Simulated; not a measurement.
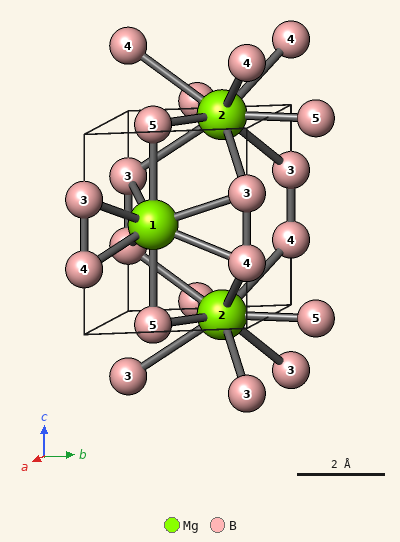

Figure 1. The starting structure (ball-and-stick view of the cell of the calculation, seen slightly off an axis; bonded neighbours outside the cell are drawn too; atoms are numbered from 1 in the order of the input).

# Geometry relaxation, with input and output: Mg$_{2}$B$_{3}$

- system: Mg$_{2}$B$_{3}$ (5 atoms in the cell)
- method: DFT PBE, scalar-relativistic, plane waves, PAW, no spin polarisation

The structure was made by a generator, so it may or may not be a known phase. Figures and captions count atoms from 1; the log counts them from 0 in places.

**Input**
```yaml
crystal:
  lattice:
    - [3.8877055478, 0.0, 0.0]
    - [-1.9438527739, 3.3668517668, 0.0]
    - [0.0, 0.0, 4.6696395725]
  atoms:
    - { symbol: Mg, position: [0.6666666667, 0.3333333333, 0.5] }
    - { symbol: Mg, position: [0.3333333333, 0.6666666667, 0.0] }
    - { symbol: B, position: [0.0, 0.0, 0.6739209166] }
    - { symbol: B, position: [0.0, 0.0, 0.3260790834] }
    - { symbol: B, position: [0.6666666667, 0.3333333333, 0.0] }
basis:
  ecutwfc: 420
kpoints:
  mp_grid: { grid: [12, 12, 8] }
hamiltonian:
  xc: pbe
scf:
  occupations: { method: gaussian, width: 0.1 }
output:
  forces: true
  stress: true
  eigenvalues: true
  write_density: true
  write_potential: true
  elf: true
  volumetric_format: npy
relax:
  adjacent_minimum: "off"
  f_tol: 0.01
  max_steps: 80
  cell: { stress_tol: 0.05 }
```

Launch command:
```bash
dft run input.yaml --threads 1 --pin off --max-ram 2560MiB --backend cpu --events-out ev --progress --plain --runs-dir out
```

**Log**
```
Engine: dft, aarch64-unknown-linux-gnu
Pseudopotentials: kind: paw
Pseudopotential: Mg, paw, valence charge 10, recommended cutoff 420 eV (normal), Mg.paw
Pseudopotential: B, paw, valence charge 3, recommended cutoff 420 eV (normal), B.paw
Functional definition: PBE
  parameter kappa = 0.804
  parameter beta = 0.06672455060314922
  exchange = pbe_x(kappa = kappa, mu = beta*pi^2/3)
  correlation = pbe_c(beta = beta)
Crystal: 5 atoms, lattice volume = 61.122 Å³
Basis set: ecut = 420 eV, 1179 PW (Γ), exchange–correlation on 54×54×64 points (8 copies of the dense FFT grid, shifted against one another)
Bands: 20, of which v1, the nominal top of the filled ones, is band 15 counted from 1 (14 counted from 0)
Symmetry: 12 space group operations
Space group: P-6m2 (ITA 187), of the structure as read, at distance tolerance 3.9e-5 Å
k-points: 95 of 1152 (time reversal used)
Non-local potential: Mg, projectors of the file, l = 0: 3, l = 1: 2, l = 2: 1
Non-local potential: B, projectors of the file, l = 0: 2, l = 1: 2, l = 2: 1
PAW form: soft (Blöchl's): semilocal exchange-correlation on the pseudo side does not see the compensation charge
PAW one-centre angular grid: Mg, 110 points (default); XC on 64 Gauss nodes
PAW one-centre angular grid: B, 110 points (default); XC on 64 Gauss nodes
Initial density: superposition of atomic densities (neutral atoms: chi_scale 0, normalization atom), corrected by the library's trained network
Initial wavefunctions: pseudopotential atomic-orbital guess
Functional: x = pbe(κ = 0.804, μ = 0.2195149727645171), c = pbe(β = 0.06672455060314922)
SCF iter   1: F=—  HF=-4310.651073 eV  |F-HF|=—  |Δ(HF+E_count)|=         —  Δρ=5.28e-3  dr2=4.17e-2  ethr=1.77e-3  ⟨swp⟩=5.5  Hψ=9046  notcnv=0
preconditioner: auto → Kerker (q_TF=auto, 2.409 Å⁻¹)  [metal: Δε(μ)=0.043 eV  Ē_g=7.688 eV  σ=0.100 eV  W_gap=0.24  n_scr=20 (ndim 8)  ℏωp=17.1 eV  f_vac=0.000  D(μ)=1.53/eV (n_scr^D=8)]
SCF iter   2: F=—  HF=-4310.644584 eV  |F-HF|=—  |Δ(HF+E_count)|=   6.49e-3  Δρ=2.20e-3  dr2=5.23e-3  ethr=1.44e-4  ⟨swp⟩=1.0  Hψ=2660  notcnv=0
SCF iter   3: F=—  HF=-4310.644040 eV  |F-HF|=—  |Δ(HF+E_count)|=   5.44e-4  Δρ=9.27e-4  dr2=8.25e-4  ethr=1.80e-5  ⟨swp⟩=1.2  Hψ=1825  notcnv=0
SCF iter   4: F=—  HF=-4310.643855 eV  |F-HF|=—  |Δ(HF+E_count)|=   1.85e-4  Δρ=1.96e-4  dr2=4.27e-5  ethr=2.85e-6  ⟨swp⟩=2.1  Hψ=2087  notcnv=0
SCF iter   5: F=—  HF=-4310.643869 eV  |F-HF|=—  |Δ(HF+E_count)|=   1.42e-5  Δρ=9.02e-5  dr2=7.95e-6  ethr=1.47e-7  ⟨swp⟩=2.9  Hψ=3349  notcnv=0
SCF iter   6: F=—  HF=-4310.643869 eV  |F-HF|=—  |Δ(HF+E_count)|=   3.07e-7  Δρ=2.19e-5  dr2=3.09e-7  ethr=2.74e-8  ⟨swp⟩=2.3  Hψ=2528  notcnv=0
SCF iter   7: F=-4310.643869 eV  HF=-4310.643869 eV  |F-HF|=3.92e-9  |Δ(HF+E_count)|=   1.35e-7  Δρ=4.34e-6  dr2=9.61e-9  ethr=3.45e-10  ⟨swp⟩=11.5  Hψ=11745  notcnv=0
SCF 1 converged in 7 iterations: F = -4310.643869 eV  dr2 = 9.61e-9
  greatest PAW one-centre occupation: 1.000 electrons in one spin orbital (limit 2), on the Mg atom at site 0 (counted from 0), in its partial waves of l = 0
relax step   1: F+E_penalty+E_count = -4310.64386922 eV  Δ(F+E_penalty+E_count) = +0.000e0 eV  max|allowed force component| = 9.274e-3 eV/Å  Δτ_max = 0.0000 Å  P = +0.126 GPa  Ω = 61.122 Å³  (7 SCF iters, dr2 threshold 1.00e-7 eV, accepted)
Crystal: 5 atoms, lattice volume = 61.156 Å³
Basis set: ecut = 420 eV, 1191 PW (Γ), exchange–correlation on 54×54×64 points (8 copies of the dense FFT grid, shifted against one another)
Initial density: handed on by an earlier stage of this run
Initial wavefunctions: those handed on with the density
iter 1 solved again at ethr=2.12e-7 eV; its pass at ethr=3.10e-3 eV (dr2=6.14e-5 eV) is discarded
SCF iter   1: F=—  HF=-4310.644223 eV  |F-HF|=—  |Δ(HF+E_count)|=         —  Δρ=2.74e-4  dr2=6.36e-5  ethr=2.12e-7  ⟨swp⟩=2.0  Hψ=9869  notcnv=0
preconditioner: auto → Kerker (q_TF=auto, 2.409 Å⁻¹)  [metal: Δε(μ)=0.044 eV  Ē_g=7.677 eV  σ=0.100 eV  W_gap=0.24  n_scr=20 (ndim 8)  ℏωp=17.1 eV  f_vac=0.000  D(μ)=1.46/eV (n_scr^D=8)]
SCF iter   2: F=—  HF=-4310.644230 eV  |F-HF|=—  |Δ(HF+E_count)|=   6.61e-6  Δρ=1.42e-4  dr2=1.19e-5  ethr=2.12e-7  ⟨swp⟩=1.0  Hψ=1900  notcnv=0
SCF iter   3: F=—  HF=-4310.644227 eV  |F-HF|=—  |Δ(HF+E_count)|=   2.65e-6  Δρ=4.46e-5  dr2=1.45e-6  ethr=4.11e-8  ⟨swp⟩=1.0  Hψ=1900  notcnv=0
SCF iter   4: F=-4310.644227 eV  HF=-4310.644227 eV  |F-HF|=1.83e-8  |Δ(HF+E_count)|=   3.57e-7  Δρ=7.86e-6  dr2=4.79e-8  ethr=1.49e-9  ⟨swp⟩=9.2  Hψ=11482  notcnv=0
SCF 2 converged in 4 iterations: F = -4310.644227 eV  dr2 = 4.79e-8
relax step   2: F+E_penalty+E_count = -4310.64422705 eV  Δ(F+E_penalty+E_count) = -3.578e-4 eV  max|allowed force component| = 7.634e-3 eV/Å  Δτ_max = 0.0013 Å  P = +0.066 GPa  Ω = 61.156 Å³  energy of the carried Pulay correction = -1.619e-5 eV  (4 SCF iters, dr2 threshold 4.31e-7 eV, accepted)
Crystal: 5 atoms, lattice volume = 61.207 Å³
iter 1 solved again at ethr=5.18e-9 eV; its pass at ethr=3.10e-3 eV (dr2=1.50e-6 eV) is discarded
SCF iter   1: F=—  HF=-4310.644197 eV  |F-HF|=—  |Δ(HF+E_count)|=         —  Δρ=4.09e-5  dr2=1.45e-6  ethr=5.18e-9  ⟨swp⟩=2.0  Hψ=9869  notcnv=0
preconditioner: auto → Kerker (q_TF=auto, 2.409 Å⁻¹)  [metal: Δε(μ)=0.044 eV  Ē_g=7.674 eV  σ=0.100 eV  W_gap=0.24  n_scr=20 (ndim 8)  ℏωp=17.1 eV  f_vac=0.000  D(μ)=1.45/eV (n_scr^D=8)]
SCF iter   2: F=—  HF=-4310.644214 eV  |F-HF|=—  |Δ(HF+E_count)|=   1.71e-5  Δρ=2.50e-5  dr2=5.87e-7  ethr=4.98e-9  ⟨swp⟩=2.0  Hψ=2762  notcnv=0
SCF iter   3: F=—  HF=-4310.644214 eV  |F-HF|=—  |Δ(HF+E_count)|=   1.80e-7  Δρ=5.49e-6  dr2=3.25e-8  ethr=2.03e-9  ⟨swp⟩=2.0  Hψ=2392  notcnv=0
SCF iter   4: F=-4310.644214 eV  HF=-4310.644214 eV  |F-HF|=1.88e-9  |Δ(HF+E_count)|=   2.79e-9  Δρ=2.21e-6  dr2=3.47e-9  ethr=8.52e-11  ⟨swp⟩=7.0  Hψ=9533  notcnv=0
SCF 3 converged in 4 iterations: F = -4310.644214 eV  dr2 = 3.47e-9
relax step   3: F+E_penalty+E_count = -4310.64421370 eV  Δ(F+E_penalty+E_count) = +1.335e-5 eV  max|allowed force component| = 4.629e-3 eV/Å  Δτ_max = 0.0002 Å  P = +0.009 GPa  Ω = 61.207 Å³  energy of the carried Pulay correction = -4.875e-5 eV  (4 SCF iters, dr2 threshold 2.47e-8 eV, accepted)
Initial wavefunctions: pseudopotential atomic-orbital guess (no wavefunctions were taken with the density)
iter 1 solved again at ethr=2.30e-8 eV; its pass at ethr=3.10e-3 eV (dr2=6.67e-6 eV) is discarded
SCF iter   1: F=—  HF=-4310.644254 eV  |F-HF|=—  |Δ(HF+E_count)|=         —  Δρ=1.69e-5  dr2=1.10e-8  ethr=2.30e-8  ⟨swp⟩=3.1  Hψ=13942  notcnv=0
SCF iter   2: F=—  HF=-4310.644272 eV  |F-HF|=—  |Δ(HF+E_count)|=   1.76e-5  Δρ=8.80e-6  dr2=5.38e-9  ethr=3.79e-11  ⟨swp⟩=2.9  Hψ=4053  notcnv=0
SCF iter   3: F=—  HF=-4310.644272 eV  |F-HF|=—  |Δ(HF+E_count)|=   2.16e-7  Δρ=3.62e-6  dr2=1.07e-9  ethr=1.86e-11  ⟨swp⟩=2.1  Hψ=3180  notcnv=0
SCF iter   4: F=—  HF=-4310.644272 eV  |F-HF|=—  |Δ(HF+E_count)|=   4.28e-8  Δρ=3.84e-7  dr2=1.85e-10  ethr=3.71e-12  ⟨swp⟩=2.1  Hψ=2507  notcnv=0
SCF iter   5: F=-4310.644272 eV  HF=-4310.644272 eV  |F-HF|=4.55e-11  |Δ(HF+E_count)|=  4.64e-11  Δρ=1.91e-7  dr2=2.60e-11  ethr=1.00e-12  ⟨swp⟩=5.3  Hψ=7135  notcnv=0
SCF 4 converged in 5 iterations: F = -4310.644272 eV  dr2 = 2.60e-11
relax step   4: F+E_penalty+E_count = -4310.64427228 eV  Δ(F+E_penalty+E_count) = -5.858e-5 eV  max|allowed force component| = 4.653e-3 eV/Å  Δτ_max = 0.0000 Å  P = +0.010 GPa  Ω = 61.207 Å³  stress off target by 1.55e-2 GPa  SCF on the basis re-selected at this cell (its energy is not comparable with the rows above)  (5 SCF iters)
```

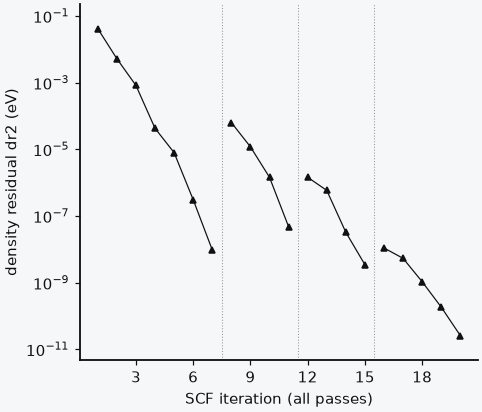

Figure 2. Convergence of the self-consistent field: density residual dr2 against the SCF iteration. The dotted lines part the SCF passes of the relaxation: geometry steps, rejected trials and re-solves on a re-selected basis. The passes take 7, 4, 4 and 5 iterations.

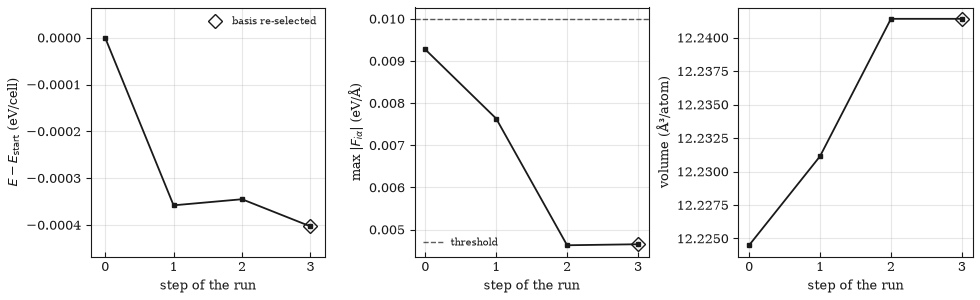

Figure 3. Progress of the relaxation, step by step (the first geometry is step 0 here and step 1 in the log). The energy falls by 0.3 meV per cell of the calculation in 2 geometry steps. The largest force component goes from 0.0093 to 0.0047 eV/Å. The pressure goes from 0.13 to 0.01 GPa. No atom moves by more than 0.005 Å relative to the cell. Cell: a = b 3.888 → 3.894 Å (+0.2 %), c 4.670 → 4.661 Å (−0.2 %). Volume +0.1 %. Among the contacts that change: Mg1–B5 2.335 → 2.330 Å. The space group stays P-6m2 (No. 187). A last SCF at the same geometry on a re-selected plane-wave basis shifts the energy by −0.1 meV per cell of the calculation. (Atoms are counted from 1 in the order of the input.)

```
basis re-selected at this cell: Δ(F+E_penalty+E_count) = -5.858e-5 eV, ΔP = +0.001 GPa vs the last step (what re-selecting the basis moved, of the pressure what is left beyond the Pulay correction that the steps carried, after the strain that the cell walked since its last selection, with what the two solves' SCF thresholds leave and, on support functions, any second-order correction that the steps lacked; it is no measure of the basis error at this ecutwfc). This SCF's stress stands 1.55e-2 GPa from its target on what of the cell is left free (relax.cell.stress_tol is 5.00e-2 GPa) and its largest allowed force component is 4.65e-3 eV/Å (relax.f_tol is 1.00e-2 eV/Å): within both
SCF converged after 5 iterations
Free energy (F): -4310.644272 eV
Harris-Foulkes:  -4310.644272 eV  (|F-HF|=4.55e-11)
Internal energy: -4310.637001 eV  (E = F + TS)
E sigma→0 (E₀):  -4310.640637 eV
Entropy (-TS):   -0.007271 eV (-1.454 meV/atom)
Fermi energy:    7.293422 eV
--- Per-component energies (eV) ---
  E_band       = -646.487380
  E_kinetic    = 282.790918
  E_local      = -3227.426403  (includes V_loc(G=0)·N_el)
  E_nonlocal   = 229.257730
  E_hartree    = 1156.855926
  E_xc         = -150.409983
  E_vxc        = -184.091839  (∫ρ·V_xc dr)
  E_paw        = -818.812335  (= ΣΔE_a)
  E_vpaw       = -60.729665  (= ΣTr[D̂ρ^β])
  E_aug_tail   = -0.000009  (compensation charges beyond the density's cutoff)
  E_ewald      = -1782.892845
  E_smearing   = -0.007271  (= −TS)
  E_closure    = -0.000000  (closes the sum)
  Σ components = -4310.644272   (vs F -4310.644272, Δ=0.00e0)
--- Forces (eV/Å), atoms counted from 1 ---
  atom   1  Mg     0.00000000    -0.00000000    -0.00000000
  atom   2  Mg     0.00000000    -0.00000000    -0.00000000
  atom   3  B      0.00000000     0.00000000    -0.00465322
  atom   4  B      0.00000000    -0.00000000     0.00465322
  atom   5  B     -0.00000000    -0.00000000    -0.00000000
  max |Σ_I F_I| component: 4.06e-16 eV/Å
--- Stress (GPa, compression-positive) ---
        0.015516       0.000000       0.000000
        0.000000       0.015516      -0.000000
       -0.000000      -0.000000      -0.001672
  P = ⅓ Tr σ = 0.0098 GPa (0.098 kbar)
--- Band table (eV; the first three rows and the last of 95) ---
  k-point 0: bands = ["-67.9610", "-67.4190", "-34.7381", "-34.7073", "-34.7073", "-34.1793", "-34.1745", "-34.1745", "-3.6670", "0.9382", "2.4698", "5.6826", "5.6826", "8.0852", "8.0852", "8.3201", "10.6642", "11.1152", "11.3862", "11.3862"]
  k-point 1: bands = ["-67.9610", "-67.4190", "-34.7381", "-34.7073", "-34.7073", "-34.1793", "-34.1745", "-34.1745", "-3.5785", "0.3458", "3.0989", "5.7594", "5.7594", "8.0188", "8.0188", "8.2692", "10.5149", "11.1551", "11.1551", "11.3717"]
  k-point 2: bands = ["-67.9610", "-67.4190", "-34.7380", "-34.7072", "-34.7072", "-34.1794", "-34.1745", "-34.1745", "-3.3156", "-0.5841", "4.1117", "5.9832", "5.9832", "7.7930", "7.7930", "8.0414", "10.5371", "10.7819", "10.7819", "11.7753"]
  k-point 94: bands = ["-67.9609", "-67.4189", "-34.7377", "-34.7097", "-34.7094", "-34.1790", "-34.1770", "-34.1764", "-1.0558", "0.6074", "1.5656", "2.8030", "3.6934", "3.8269", "8.3304", "9.8045", "10.3843", "11.7864", "12.9615", "13.5447"]
--- Relaxed structure (3 steps of the walk, 3 accepted, 1 SCFs on fresh bases) ---
  F+E_penalty+E_count = -4310.64427228 eV   max|allowed force component| = 4.653e-3 eV/Å   (the final SCF, on the basis selected at the relaxed cell)
  cell:  # Å, volume = 61.2070 Å³
    - [3.894108364607151, 0.0, 0.0]
    - [-1.9470541823035754, 3.372396768839268, 0.0]
    - [0.0, 0.0, 4.660738072879028]
  atoms:
    - { symbol: Mg, position: [0.6666666666666666, 0.33333333333333326, 0.5] }
    - { symbol: Mg, position: [0.3333333333333333, 0.6666666666666665, -9.287245027393423e-21] }
    - { symbol: B, position: [1.5543122343879775e-17, -8.881784196952785e-17, 0.6741502337881136] }
    - { symbol: B, position: [1.5543122343879775e-17, -8.881784196952785e-17, 0.32584976621188627] }
    - { symbol: B, position: [0.6666666666666666, 0.33333333333333326, -9.287245027393423e-21] }
```

**Trajectory as extended XYZ (Å, eV, eV/Å), 4 frames, from step=1 to step=4**
```
5
Lattice="3.8877 0.0000 0.0000 -1.9439 3.3669 0.0000 0.0000 0.0000 4.6696" Properties=species:S:1:pos:R:3:forces:R:3 step=1 energy=-4310.64387 pressure_GPa=0.13
Mg    1.9439    1.1223    2.3348    0.0000   0.0000   0.0000
Mg    0.0000    2.2446    0.0000    0.0000   0.0000   0.0000
B     0.0000    0.0000    3.1470    0.0000   0.0000  -0.0093
B     0.0000    0.0000    1.5227    0.0000   0.0000   0.0093
B     1.9439    1.1223    0.0000    0.0000   0.0000   0.0000
5
Lattice="3.8926 0.0000 0.0000 -1.9463 3.3711 0.0000 0.0000 0.0000 4.6604" Properties=species:S:1:pos:R:3:forces:R:3 step=2 energy=-4310.64423 pressure_GPa=0.07
Mg    1.9463    1.1237    2.3302    0.0000   0.0000   0.0000
Mg    0.0000    2.2474    0.0000    0.0000   0.0000   0.0000
B     0.0000    0.0000    3.1420    0.0000   0.0000  -0.0076
B     0.0000    0.0000    1.5184    0.0000   0.0000   0.0076
B     1.9463    1.1237    0.0000    0.0000   0.0000   0.0000
5
Lattice="3.8941 0.0000 0.0000 -1.9471 3.3724 0.0000 0.0000 0.0000 4.6607" Properties=species:S:1:pos:R:3:forces:R:3 step=3 energy=-4310.64421 pressure_GPa=0.01
Mg    1.9471    1.1241    2.3304    0.0000   0.0000   0.0000
Mg    0.0000    2.2483    0.0000    0.0000   0.0000   0.0000
B     0.0000    0.0000    3.1420    0.0000   0.0000  -0.0046
B     0.0000    0.0000    1.5187    0.0000   0.0000   0.0046
B     1.9471    1.1241    0.0000    0.0000   0.0000   0.0000
5
Lattice="3.8941 0.0000 0.0000 -1.9471 3.3724 0.0000 0.0000 0.0000 4.6607" Properties=species:S:1:pos:R:3:forces:R:3 step=4 energy=-4310.64427 pressure_GPa=0.01
Mg    1.9471    1.1241    2.3304    0.0000   0.0000   0.0000
Mg    0.0000    2.2483    0.0000    0.0000   0.0000   0.0000
B     0.0000    0.0000    3.1420    0.0000   0.0000  -0.0047
B     0.0000    0.0000    1.5187    0.0000   0.0000   0.0047
B     1.9471    1.1241    0.0000    0.0000   0.0000   0.0000
```

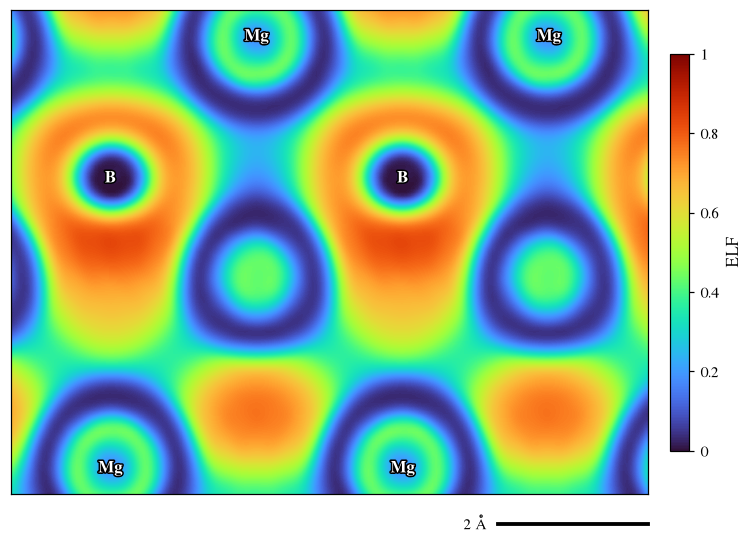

Figure 4. ELF on the (101) plane of the conventional cell. Atoms in the plane: Mg and B. The plotted fields are those of the smooth pseudo-waves, so they aren't physical inside the PAW spheres.

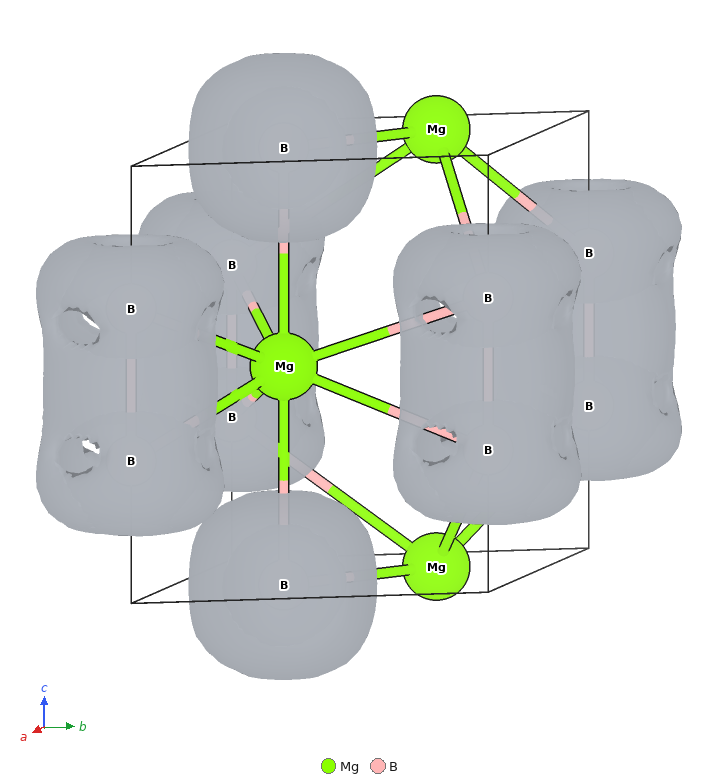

Figure 5. Isosurface of the electron localisation function at 0.7 (grey), seen slightly off an axis. Only the valence region is drawn (cores and ρ < 0.01 e/Å³ removed). Sticks mark near contacts. The outline is the cell set on symmetry axes. Mg–B (2.25 Å): the ELF is about 0.45 at the midpoint; a polar contact without a shared pair, in a metal.

**Results in brief**

| quantity | value |
| --- | --- |
| outcome | converged |
| space group (tolerance 0.01 Å) | P-6m2 (187) |
| electrons treated | 29 |
| free energy | −4310.6443 eV |
| Fermi energy | 7.293 eV |
| gap on the k-point mesh | none (metallic) |
| pressure | 0.01 GPa |
| final volume | 61.21 Å³ |
| largest force (length of the vector) at the end | 0.005 eV/Å |
| final cell | a = 3.894 Å, b = 3.894 Å, c = 4.661 Å, α = 90.00°, β = 90.00°, γ = 120.00° |
| hardware | 1 thread of Arm Neoverse V2, 24 GiB of memory available, shared host |
| wall time | 33 s |
| peak memory | 0.4 GiB |
